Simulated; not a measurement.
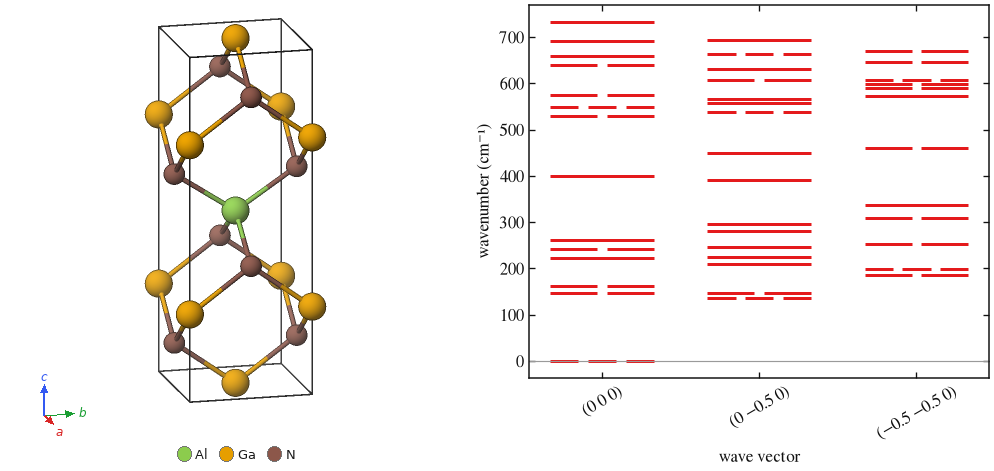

Plotted: phonon frequencies at several wave vectors (in fractions of the reciprocal vectors of the given cell) for AlGa₃N₄, space group P-4m2 (No. 115) (cell built by us, not taken from a database). Imaginary frequencies are drawn as negative. The cell is drawn beside the plot.

Structure:
```xyz
8
Lattice="3.1928 0.0000 0.0000 0.0000 3.1928 0.0000 0.0000 0.0000 9.0083" Properties=species:S:1:pos:R:3 pbc="T T T"
Al    1.5964    1.5964    4.5041
Ga    0.0000    0.0000    6.7155
Ga    0.0000    0.0000    2.2928
Ga    1.5964    1.5964    0.0000
N     1.5964    0.0000    5.5581
N     0.0000    1.5964    3.4502
N     1.5964    0.0000    1.1451
N     0.0000    1.5964    7.8632
```

Method: harmonic phonon frequencies at the irreducible points of a q mesh with atoms at rest in the given cell, q in fractions of the reciprocal cell vectors, no long-range term at q = 0, imaginary frequencies are negative, the first points where there are many; plane waves with PAW datasets. Level: PBE, no spin polarisation.

- wave cutoff: 420 eV
- k mesh: 8×8×4
- occupations: fixed
- pressure: 0 GPa
- phonon method: linear response
- q mesh: 2×2×1

Question: Is the structure dynamically stable by these modes?

Answer: No frequency is imaginary, so the structure is stable to these displacements at the wave vectors computed.

Question: Where does the highest mode lie?

Answer: The highest mode among the wave vectors computed lies at 733.1 cm⁻¹, at (0 0 0) (at the zone centre itself the field of polar modes is left out).

Note: response not fully shown to be converged on the k mesh.

A run of the PBE phonon calculation behind this took 40 min on one thread of Intel Xeon Platinum 8259CL (Skylake/Cascade Lake), with a peak memory of 2 GiB. The command was `dft run input.yaml --threads 1 --pin off --max-ram 2560MiB --backend cpu --events-out ev --progress --plain --runs-dir out`. The host was shared, so the time is rough. The program was a development build.
